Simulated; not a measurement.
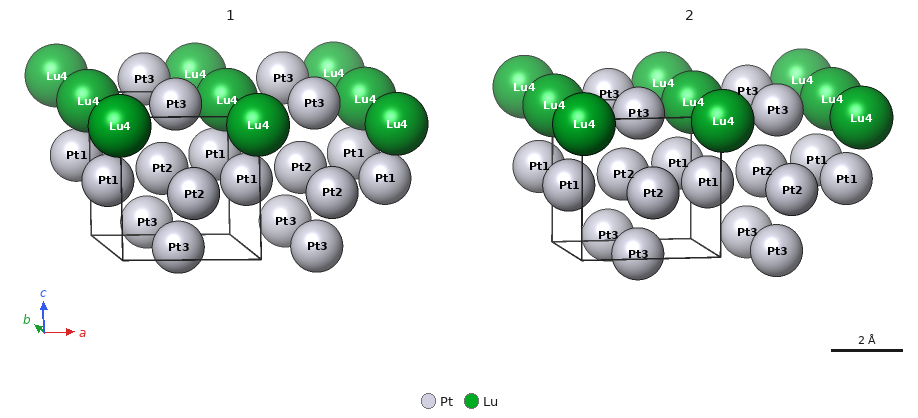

Two geometries of solid LuPt$_{3}$ (a generated structure, set up in P1), drawn at one scale. One is the start of a relaxation, the other its converged end. A spheres-only model of the cell of the calculation, repeated 2 × 2 × 1 with one cell outlined, seen slightly off an axis.

Computed with DFT, PAW plane waves, r2SCAN. Settings: plane-wave cutoff 500 eV; k-point mesh 5 × 4 × 5; occupations fermi dirac; smearing width 0.1 eV; mesh shifted by (0, 0.5, 0); no spin polarisation; cell and atoms relaxed; force threshold 0.03 eV/Å; at most 40 steps.

**Which one is relaxed?**

Structure 2 is the relaxed one. The start is a swapped structure. The atom that moves furthest relative to the cell is Pt1 (0.18 Å roughly along [0 3 −1]). Largest moves by element: Pt 0.18 Å, Lu 0.13 Å. The drawn cell changes as follows: a 4.038 → 4.051 Å (+0.3 %), b 4.172 → 4.059 Å (−2.7 %), c 4.104 → 4.052 Å (−1.3 %), α 85.2° → 90.0°, β 91.7° → 90.0°, γ 90.9° → 90.0°; the volume changes by −3.2 %. Near-neighbour distances that change, for instance: Pt1–Pt2 3.176 → 2.867 Å, Pt1–Lu4 2.583 → 2.868 Å, Pt1–Pt2 (another image) 2.598 → 2.867 Å, Pt2–Pt3 3.111 → 2.868 Å. The space group (tolerance 0.01 Å) goes from P1 (No. 1) to Pm-3m (No. 221). The energy falls by 208 meV per atom in 4 accepted moves (5 points after the start). Largest force component: 2.7 eV/Å at the start, 0.00036 eV/Å at the end. The pressure goes from 1.65 to 0.00 GPa. The SCF was repeated once at an unchanged geometry on a basis and grid sized afresh for the cell, which shifted the energy by 0.2 meV per atom at most. The run took 3.3 min on 2 threads of Arm Neoverse V1, with other jobs on the host, peak memory 0.58 GiB.

Limits of the set-up: the k-point mesh may be coarse for a cell with partly filled bands.
